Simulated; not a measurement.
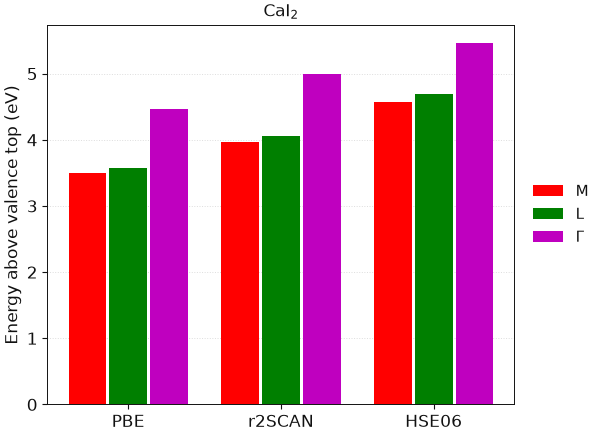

Lowest conduction level at each named k point, counted from the valence-band top at Γ, by several methods on one cell of CdI2-type CaI$_{2}$, space group P-3m1 (No. 164), 3 atoms in the cell, relaxed with r2SCAN+rVV10, then under −2.5 % epitaxial xy strain; a = 4.356 Å, c = 7.100 Å (hexagonal axes). All runs are without spin-orbit coupling and carry no moments. Points keep the names that they have in the unstrained cell. The names follow the standardised cell of this lattice; in reduced coordinates of the cell that was run, M is (0.5, 0, 0) and L is (0.5, 0, 0.5).

Question: Does HSE06 shift these levels rigidly from PBE?

Answer: The shifts are +1.07 eV at M, +1.12 eV at L and +0.99 eV at Γ, and at points that aren't plotted +1.23 eV (A), +1.21 eV (K) and +1.24 eV (H): over the named points that both runs hold, a spread of 0.25 eV on a mean of 1.14 eV, so one shift describes them only roughly.

Question: How do the methods rank at M?

Answer: From low to high: PBE 3.50, r2SCAN 3.97, HSE06 4.57 eV.

Question: Do the methods agree on which of these conduction levels is lowest?

Answer: Yes: all put it at M.

```
method  program  M (eV)  L (eV)  Γ (eV)
   PBE  unnamed    3.50    3.58    4.47
r2SCAN  unnamed    3.97    4.06    5.00
 HSE06  unnamed    4.57    4.70    5.46
```

Settings. PBE: built-in PAW set, 6×6×4 k mesh, 420 eV cutoff, Fermi-Dirac smearing of 0.02 eV. r2SCAN: built-in PAW set, 6×6×4 k mesh, 500 eV cutoff, fixed occupations. HSE06: built-in PAW set, 6×6×4 k mesh, 420 eV cutoff, fixed occupations.

Spin-orbit coupling is left out, which matters for I. The cell was built by a generator and needn't be a form met in nature. LDA, GGA and most meta-GGA functionals understate gaps. r2SCAN and HSE06: the PAW data sets were made with another functional. The names follow the standardised cell of this lattice; in reduced coordinates of the cell that was run, A is (0, 0, 0.5), K is (0.333, 0.333, 0) and H is (0.333, 0.333, 0.5).

Wall time of the runs with 3 atoms in the input: PBE single point, 1.5 s; r2SCAN single point, 3.8 s; HSE06 single point, 82 s. They ran on 4 threads of Arm Neoverse V2. Launch command: `dft run input.yaml --threads 4 --pin off --max-ram 4608MiB --backend cpu --events-out ev --progress --plain --runs-dir out`. This isn't a like-for-like benchmark. The hosts were shared with other jobs. The program was a development build.
